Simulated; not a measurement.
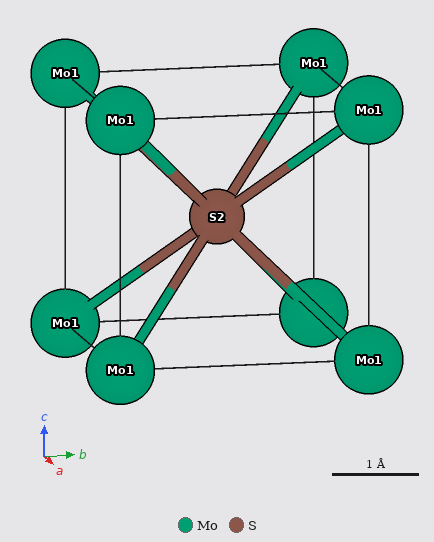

Fig. 1: The structure as given in the input (ball-and-stick view of the cell of the calculation, seen slightly off an axis; atoms are numbered from 1 in the order of the input). Near neighbours in the crystal (not all of them lie inside the picture): Mo has 8 S at 2.57 Å; S has 8 Mo at 2.57 Å.

**What a change does: single-point calculation on MoS**

System: MoS (Pm-3m, 2 atoms in the cell).
Method of the first run: DFT PBEsol, scalar-relativistic, plane waves, PAW, spin-polarised.

The structure was built on a prototype by a generator; it need not be a known phase. Text and figures count atoms from 1; the logs count them from 0 in places.

### Input file, the first run
```yaml
crystal:
  lattice:
    - [2.9692497936, 0.0, 0.0]
    - [0.0, 2.9692497936, 0.0]
    - [0.0, 0.0, 2.9692497936]
  atoms:
    - { symbol: Mo, position: [0.0, 0.0, 0.0], spin: 0.05 }
    - { symbol: S, position: [0.5, 0.5, 0.5] }
basis:
  ecutwfc: 420
  ecutrho_ratio: 4
kpoints:
  mp_grid: { grid: [10, 10, 10] }
hamiltonian:
  xc: pbesol
scf:
  occupations: { method: gaussian, width: 0.05 }
output:
  forces: true
  stress: true
  eigenvalues: true
  populations: true
magnetization:
  spin_polarized: true
```

Hardware: 4 threads of an Arm (aarch64) CPU, shared host.

### Output, shortened to warnings, some set-up lines, iterations and results (the first run)
```
WARN: the starting moments were not kept: the SCF closed with an absolute magnetisation of 1.5e-6 μB, where they sum to 0.05 μB in size (1 site). That is at most 0.1 of that sum. Measured as dr2_m measures the in/out step, that magnetisation stands 8.1e-13 eV from none, at or under the dr2_threshold of 1.0e-7 eV: it is no larger than a step whose dr2_m would equal this threshold. The system may …
Basis set: ecut = 420 eV, 485 PW (Γ), exchange–correlation on 40×40×40 points (8 copies of the dense FFT grid, shifted against one another)
Symmetry: 48 space group operations
k-points: 56 of 1000
Initial density: superposition of atomic densities (chi_scale 0.1, normalization cell)
[...]
SCF iter   1: F=—  HF=-5783.998218 eV  |F-HF|=—  |Δ(HF+E_count)|=         —  Δρ=3.87e-2 (↑3.87e-2 ↓3.67e-2)  dr2=2.01e0  dr2_m=4.50e-4  M=0.004 μB ∫|m|=0.006 μB  β_m=0.30  …
SCF iter   2: F=—  HF=-5783.421355 eV  |F-HF|=—  |Δ(HF+E_count)|=   5.77e-1  Δρ=2.64e-2 (↑2.64e-2 ↓2.50e-2)  dr2=8.84e-1  dr2_m=2.36e-4  M=0.003 μB ∫|m|=0.004 μB  β_m=0.59  …
SCF iter   3: F=—  HF=-5783.011168 eV  |F-HF|=—  |Δ(HF+E_count)|=   4.10e-1  Δρ=3.52e-3 (↑3.46e-3 ↓3.52e-3)  dr2=8.52e-3  dr2_m=3.43e-6  M=0.002 μB ∫|m|=0.002 μB  β_m=0.74  …
SCF iter   4: F=—  HF=-5783.037926 eV  |F-HF|=—  |Δ(HF+E_count)|=   2.68e-2  Δρ=4.98e-4 (↑4.51e-4 ↓4.98e-4)  dr2=2.95e-4  dr2_m=9.91e-7  M=0.001 μB ∫|m|=0.001 μB  β_m=0.87  …
SCF iter   5: F=—  HF=-5783.039076 eV  |F-HF|=—  |Δ(HF+E_count)|=   1.15e-3  Δρ=1.27e-4 (↑1.16e-4 ↓1.27e-4)  dr2=1.41e-5  dr2_m=1.20e-7  M=0.000 μB ∫|m|=0.000 μB  β_m=0.80  …
SCF iter   6: F=—  HF=-5783.039076 eV  |F-HF|=—  |Δ(HF+E_count)|=   3.52e-7  Δρ=7.57e-5 (↑5.59e-5 ↓7.57e-5)  dr2=8.23e-6  dr2_m=4.35e-8  M=0.000 μB ∫|m|=0.000 μB  β_m=0.79  …
SCF iter   7: F=—  HF=-5783.039081 eV  |F-HF|=—  |Δ(HF+E_count)|=   4.97e-6  Δρ=8.53e-6 (↑8.53e-6 ↓3.05e-6)  dr2=2.07e-8  dr2_m=6.53e-9  M=0.000 μB ∫|m|=0.000 μB  β_m=0.89  …
SCF iter   8: F=—  HF=-5783.039081 eV  |F-HF|=—  |Δ(HF+E_count)|=   8.66e-9  Δρ=2.86e-6 (↑9.92e-7 ↓2.86e-6)  dr2=4.26e-9  dr2_m=4.51e-10  M=0.000 μB ∫|m|=0.000 μB  β_m=0.95  …
SCF iter   9: F=—  HF=-5783.039081 eV  |F-HF|=—  |Δ(HF+E_count)|=  1.16e-10  Δρ=5.22e-7 (↑3.50e-7 ↓5.22e-7)  dr2=7.78e-11  dr2_m=3.25e-11  M=0.000 μB ∫|m|=0.000 μB  β_m=0.90  …
SCF iter  10: F=-5783.039081 eV  HF=-5783.039081 eV  |F-HF|=2.73e-11  |Δ(HF+E_count)|=  2.73e-12  Δρ=1.77e-7 (↑1.77e-7 ↓1.13e-7)  dr2=3.15e-11  dr2_m=4.21e-13  M=0.000 μB …
SCF 1 converged in 10 iterations: F = -5783.039081 eV  dr2 = 3.15e-11
WARN: the starting moments were not kept: the SCF closed with an absolute magnetisation of 1.5e-6 μB, where they sum to 0.05 μB in size (1 site). That is at most 0.1 of that sum. Measured as dr2_m measures the in/out step, that magnetisation stands 8.1e-13 eV from none, at or under the …
SCF converged after 10 iterations
Magnetization: 0.0000 μB (10.0000 up, 10.0000 down)
Absolute magnetization: 0.0000 μB (∫|ρ↑−ρ↓|, with the PAW one-centre terms)
Spin contamination: 0.0000 ħ² per cell (⟨S²⟩ above its minimum at these occupations)
Per-site moments (μB) at R_I (Å): [(1.1772178424511237e-6, 1.060721372468712), (-3.202763771443172e-8, 1.060721372468712)]
Free energy (F): -5783.039081 eV
Harris-Foulkes:  -5783.039081 eV  (|F-HF|=2.73e-11)
Internal energy: -5783.037156 eV  (E = F + TS)
E sigma→0 (E₀):  -5783.038118 eV
Entropy (-TS):   -0.001925 eV (-0.963 meV/atom)
Fermi energy:    19.616311 eV
--- Per-component energies (eV) ---
  E_band       = -14.024798
  E_kinetic    = 555.925944
  E_local      = -887.494301  (includes V_loc(G=0)·N_el)
  E_nonlocal   = 173.960024
  E_hartree    = 307.180881
  E_xc         = -281.508319
  E_vxc        = -319.920506  (∫ρ·V_xc dr)
  E_paw        = -3728.562785  (= ΣΔE_a)
  E_vpaw       = -150.857893  (= ΣTr[D̂ρ^β])
[...]
```

For the second run the input was changed thus:
```diff
-    - [2.9692497936, 0.0, 0.0]
-    - [0.0, 2.9692497936, 0.0]
-    - [0.0, 0.0, 2.9692497936]
+    - [2.9443894706, 0.0, 0.0]
+    - [0.0, 2.9443894706, 0.0]
+    - [0.0, 0.0, 2.9443894706]
```

What does this change do to the results?

With the same functional and potentials, the second run lies 6.3 meV per atom higher. The pressure goes from −0.03 to 6.35 GPa. The volume per atom goes from 13.09 to 12.76 Å³. The cell is scaled evenly with the atoms at fixed fractional positions, so −ΔP/Δ ln V estimates the bulk modulus midway between the two volumes: about 250 GPa. The SCF takes 9 iterations against 10.

### Output, shortened to warnings, some set-up lines, iterations and results (the second run)
```
WARN: the starting moments were not kept: the SCF closed with an absolute magnetisation of 2.1e-6 μB, where they sum to 0.05 μB in size (1 site). That is at most 0.1 of that sum. Measured as dr2_m measures the in/out step, that magnetisation stands 1.4e-12 eV from none, at or under the dr2_threshold of 1.0e-7 eV: it is no larger than a step whose dr2_m would equal this threshold. The system may …
Basis set: ecut = 420 eV, 485 PW (Γ), exchange–correlation on 40×40×40 points (8 copies of the dense FFT grid, shifted against one another)
Symmetry: 48 space group operations
k-points: 56 of 1000
Initial density: superposition of atomic densities (chi_scale 0.1, normalization cell)
[...]
SCF iter   1: F=—  HF=-5784.026520 eV  |F-HF|=—  |Δ(HF+E_count)|=         —  Δρ=3.92e-2 (↑3.92e-2 ↓3.72e-2)  dr2=1.99e0  dr2_m=4.73e-4  M=0.004 μB ∫|m|=0.005 μB  β_m=0.30  …
SCF iter   2: F=—  HF=-5783.131990 eV  |F-HF|=—  |Δ(HF+E_count)|=   8.95e-1  Δρ=1.56e-2 (↑1.56e-2 ↓1.50e-2)  dr2=1.52e-1  dr2_m=1.66e-4  M=0.009 μB ∫|m|=0.009 μB  β_m=0.34  …
SCF iter   3: F=—  HF=-5783.031426 eV  |F-HF|=—  |Δ(HF+E_count)|=   1.01e-1  Δρ=8.28e-3 (↑8.28e-3 ↓8.14e-3)  dr2=3.39e-2  dr2_m=8.75e-5  M=0.005 μB ∫|m|=0.006 μB  β_m=0.53  …
SCF iter   4: F=—  HF=-5783.024837 eV  |F-HF|=—  |Δ(HF+E_count)|=   6.59e-3  Δρ=1.17e-3 (↑1.17e-3 ↓1.17e-3)  dr2=5.38e-4  dr2_m=8.59e-6  M=0.002 μB ∫|m|=0.002 μB  β_m=0.62  …
SCF iter   5: F=—  HF=-5783.026366 eV  |F-HF|=—  |Δ(HF+E_count)|=   1.53e-3  Δρ=2.98e-4 (↑2.14e-4 ↓2.98e-4)  dr2=1.01e-4  dr2_m=8.48e-7  M=0.001 μB ∫|m|=0.001 μB  β_m=0.81  …
SCF iter   6: F=—  HF=-5783.026524 eV  |F-HF|=—  |Δ(HF+E_count)|=   1.57e-4  Δρ=4.93e-5 (↑2.86e-5 ↓4.93e-5)  dr2=2.24e-6  dr2_m=6.49e-8  M=0.000 μB ∫|m|=0.000 μB  β_m=0.85  …
SCF iter   7: F=—  HF=-5783.026527 eV  |F-HF|=—  |Δ(HF+E_count)|=   3.24e-6  Δρ=9.01e-6 (↑3.74e-6 ↓9.01e-6)  dr2=3.81e-8  dr2_m=5.95e-9  M=0.000 μB ∫|m|=0.000 μB  β_m=0.93  …
SCF iter   8: F=—  HF=-5783.026527 eV  |F-HF|=—  |Δ(HF+E_count)|=   3.11e-8  Δρ=1.93e-6 (↑1.93e-6 ↓1.39e-6)  dr2=4.81e-9  dr2_m=3.13e-11  M=0.000 μB ∫|m|=0.000 μB  β_m=0.96  …
SCF iter   9: F=-5783.026527 eV  HF=-5783.026527 eV  |F-HF|=6.25e-10  |Δ(HF+E_count)|=   1.97e-9  Δρ=6.73e-7 (↑6.73e-7 ↓5.68e-7)  dr2=6.92e-10  dr2_m=1.41e-12  M=0.000 μB …
SCF 1 converged in 9 iterations: F = -5783.026527 eV  dr2 = 6.92e-10
WARN: the starting moments were not kept: the SCF closed with an absolute magnetisation of 2.1e-6 μB, where they sum to 0.05 μB in size (1 site). That is at most 0.1 of that sum. Measured as dr2_m measures the in/out step, that magnetisation stands 1.4e-12 eV from none, at or under the …
SCF converged after 9 iterations
Magnetization: 0.0000 μB (10.0000 up, 10.0000 down)
Absolute magnetization: 0.0000 μB (∫|ρ↑−ρ↓|, with the PAW one-centre terms)
Spin contamination: 0.0000 ħ² per cell (⟨S²⟩ above its minimum at these occupations)
Per-site moments (μB) at R_I (Å): [(1.506189737917447e-6, 1.0518403830721936), (-1.2317151885152777e-7, 1.0518403830721936)]
Free energy (F): -5783.026527 eV
Harris-Foulkes:  -5783.026527 eV  (|F-HF|=6.25e-10)
Internal energy: -5783.024887 eV  (E = F + TS)
E sigma→0 (E₀):  -5783.025707 eV
Entropy (-TS):   -0.001639 eV (-0.820 meV/atom)
Fermi energy:    20.215463 eV
--- Per-component energies (eV) ---
  E_band       = -3.427796
  E_kinetic    = 557.948597
  E_local      = -867.109603  (includes V_loc(G=0)·N_el)
  E_nonlocal   = 174.043987
  E_hartree    = 301.805599
  E_xc         = -282.245011
  E_vxc        = -320.894248  (∫ρ·V_xc dr)
  E_paw        = -3728.695024  (= ΣΔE_a)
  E_vpaw       = -151.028439  (= ΣTr[D̂ρ^β])
[...]
```

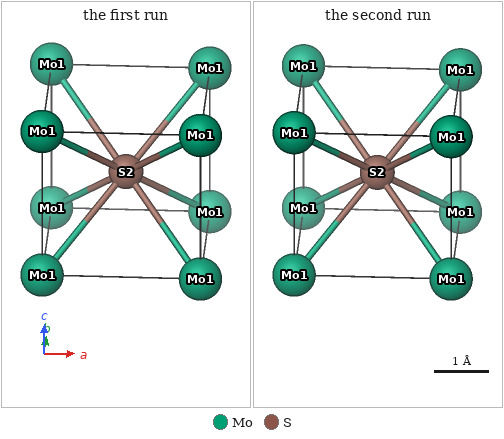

Fig. 2: The two input geometries at one scale (ball-and-stick view of the cell of the calculation, seen at an oblique angle). The atoms keep their places relative to the cell (all moves are under 0.005 Å). The drawn cell changes as follows: a = b = c 2.969 → 2.944 Å (−0.8 %); the volume changes by −2.5 %. Among the contacts that change: Mo1–S2 2.571 → 2.550 Å.

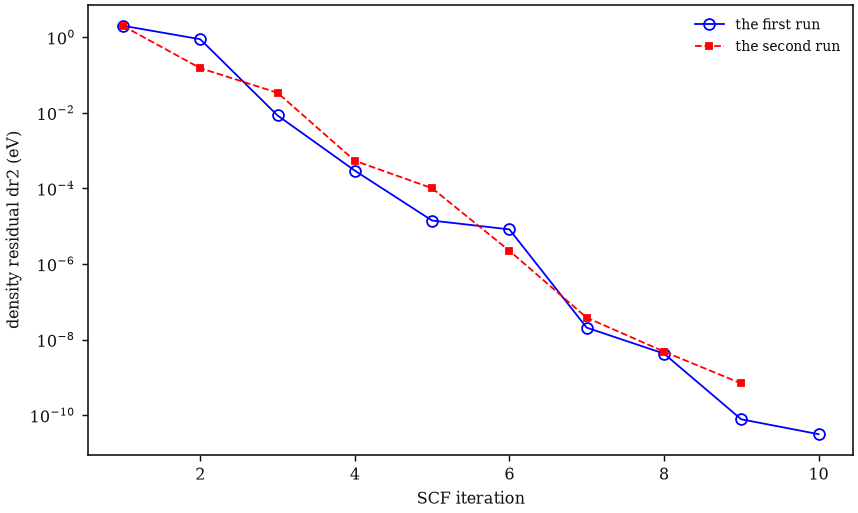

Fig. 3: Convergence of the two runs: density residual dr2 against the SCF iteration. The first run takes 10 iterations in all, and the second run takes 9.

### The two runs side by side

```csv
quantity,the first run,the second run
outcome,converged,converged
free energy per atom (eV),−2891.5195,−2891.5133
"energy per atom, smearing taken to zero (eV)",−2891.5191,−2891.5129
gap on the mesh (eV),0.00,0.00
net moment of the cell (μB),0.00,0.00
absolute moment of the cell (μB),0.00,0.00
pressure (GPa),−0.03,6.35
volume per atom (Å³),13.09,12.76
largest force (eV/Å),0.000,0.000
SCF iterations,10,9
irreducible k-points,56,56
plane waves at Γ,485,485
wall time (shared host),1.9 s,1.9 s
```

For both runs: Warnings: starting moments were lost or changed. For the second run: The cell is under a pressure of 6.3 GPa at this level, so it is not at its volume of zero pressure.
